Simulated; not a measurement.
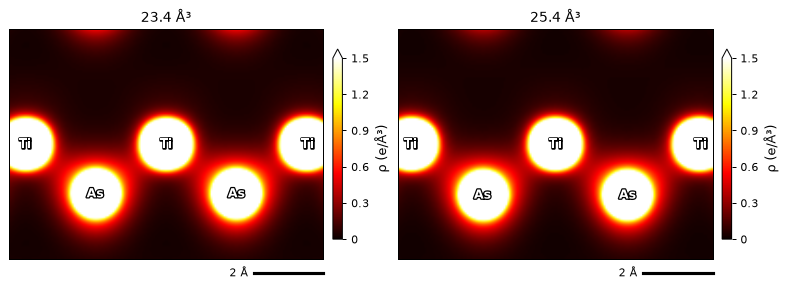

TiAs. The valence pseudo-density of cells scaled evenly to different volumes (given per atom above each panel), on the (11̄0) plane of each (indices in the axes of the cell below), at one length scale and on one colour scale.

A generated structure, not necessarily the stable one.

Method: Kohn-Sham DFT of a periodic cell, PBE, built-in PAW.

Core electrons are frozen (PAW), and the valence fields are smoothed inside the atomic spheres.

The largest cell:

```yaml
crystal:
  lattice:
    - [0.00000, 2.93809, 2.93809]
    - [2.93809, 0.00000, 2.93809]
    - [2.93809, 2.93809, 0.00000]
  atoms:
    - { symbol: Ti, position: [0.00000, 0.00000, 0.00000] }
    - { symbol: As, position: [0.75000, 0.75000, 0.75000] }
```

| volume (Å³/atom) | Ti–As contact in the plane (Å) | ρ at its midpoint (e/Å³) | pressure (GPa) | 
| --- | --- | --- | --- |
| 23.45 | 2.479 | 0.463 | 1.6 | 
| 24.88 | 2.528 | ? | ? | 
| 25.36 | 2.544 | 0.424 | −3.8 | 

Question: Estimate the missing row, and compare with the calculation.

Answer: Over the known rows ln ρ falls by 1.35 per Å of Ti–As distance (the line through the two), which gives 0.433 e/Å³ at 2.528 Å; the calculation gives 0.433 e/Å³. For the pressure, a straight line in volume between the neighbouring rows gives −2.4 GPa; the calculation gives −2.6.

Run times: 3 timed runs behind this (PBE single point; inputs of 2 atoms) needed 2 to 2.1 s of wall time each, on one thread of Intel Xeon at 2.3 GHz. Launch command: `dft run input.yaml --threads 1 --pin off --max-ram 3584MiB --backend cpu --events-out ev --progress --plain --runs-dir out`. The hosts were shared, so the times are rough. The program was a development build.
